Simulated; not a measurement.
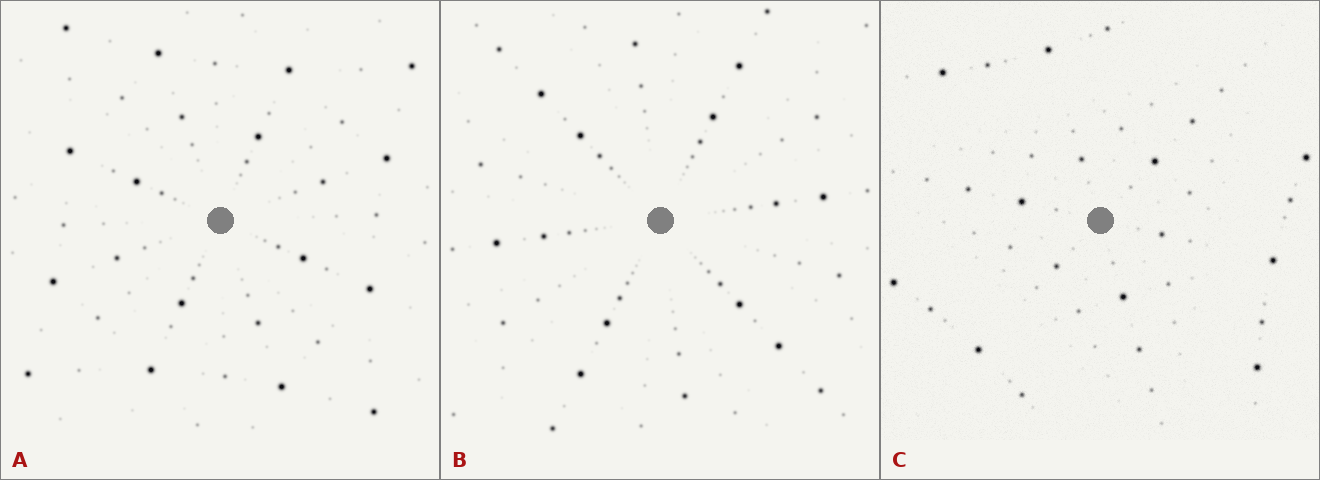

Simulated back-reflection Laue patterns (white X-rays, 0.45 to 2.2 Å, flat plate covering ±45° about the beam, kinematic intensities, seen from the source). Crystal: Ru, space group Im-3m (No. 229), a = 3.054 Å. Structure: the input geometry of an electronic-structure calculation (not necessarily at equilibrium); the starting structure was generated, so it need not be a known form of this composition.

Q: The directions [001], [110], [111] point towards the source, in some order. Which is which?

A: A: [001], symmetry 4mm (a fourfold axis with mirror lines). B: [110], symmetry 2mm (a twofold axis with two mirror lines). C: [111], symmetry 3m (a threefold axis with three mirror lines). The Laue class is m-3m.

Cost: the PBE single point with spin-orbit coupling behind this took 39 s (wall time) on 4 threads (processor not recorded). The program was a development build.
